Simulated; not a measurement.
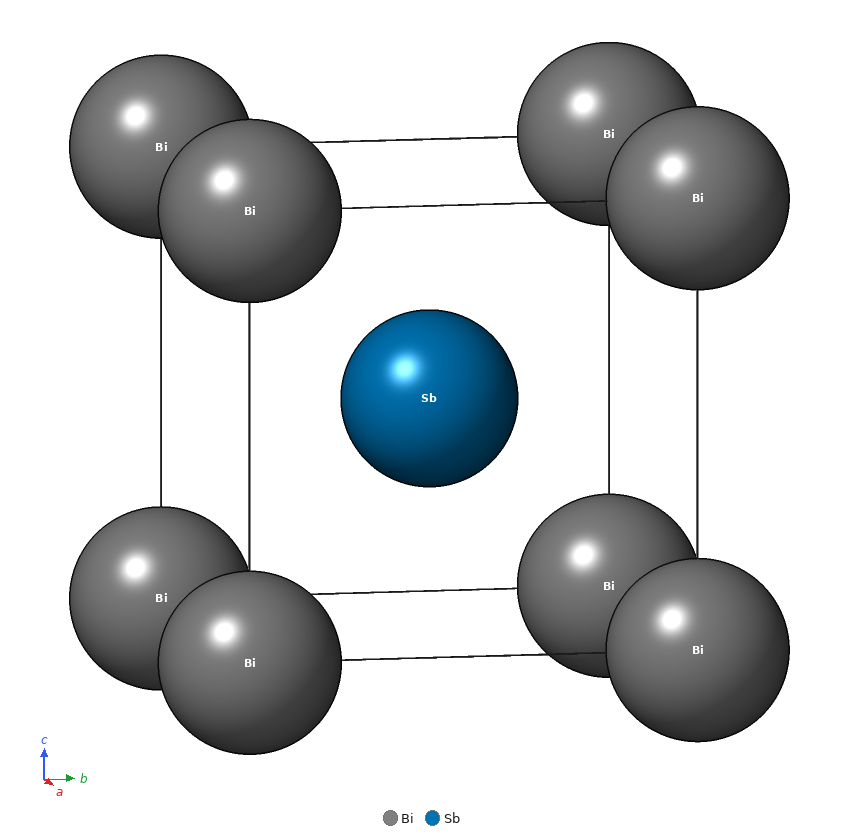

Spheres-only drawing of the structure, looking slightly off an axis. Atoms at the boundary of the conventional unit cell (the box) are drawn once for each face, edge or corner they touch. Cell: a = 3.93 Å, b = 3.93 Å, c = 3.93 Å, α = 90.00°, β = 90.00°, γ = 90.00°.

What is drawn is a generated cell, made by putting these elements into a known structure type (the compound may or may not exist in this form); it hasn't been relaxed. It went into a calculation with the program.

### In words:

Its composition is BiSb. Symmetry: Pm-3m (No. 221), primitive cubic lattice. The arrangement is known as caesium chloride (CsCl, B2) type. Counting shared atoms by their share gives 1 Bi, 1 Sb, or 2 atoms. About every Bi there are eight Sb in a cubic arrangement at about 3.4 Å. Around each Sb lie eight Bi in a cubic arrangement at about 3.4 Å.

Setup: DFT, PAW plane waves, PBEsol, spin-orbit; cutoff 420 eV, 9×9×9 k-mesh, cold smearing of 0.23 eV, no moments seeded, so the run stays non-magnetic, spinor wavefunctions.

### What does the calculation say: metal or gapped?

No gap: in this calculation bands cross the Fermi level.

### How are the electrons shared out in a Bader analysis?

Bi +0.13 e; Sb -0.13 e.

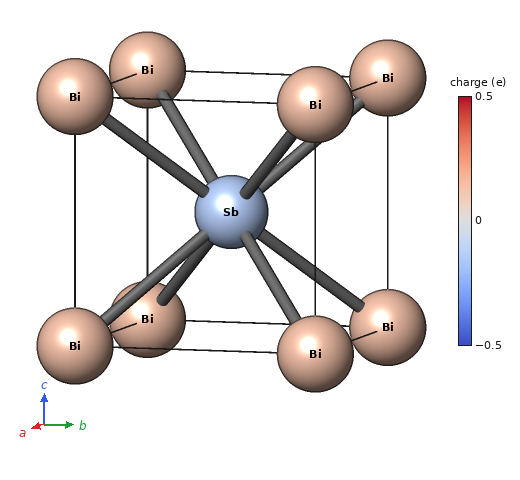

The atoms coloured by those charges. The run's cell of 2 atoms is drawn.

### Is the structure in equilibrium?

No. All forces vanish to within 0.01 eV/Å. The pressure is -3.5 GPa, so the cell would contract.

Cost: the run behind this (2 atoms in its input) took 15 s of wall time on 2 threads of Intel Xeon 6975P-C (Granite Rapids). Launch command: `dft run input.yaml --threads 2 --pin off --max-ram 5120MiB --backend cpu --events-out ev --progress --plain --runs-dir out`. The host was shared, so the time is rough. The program was a development build.
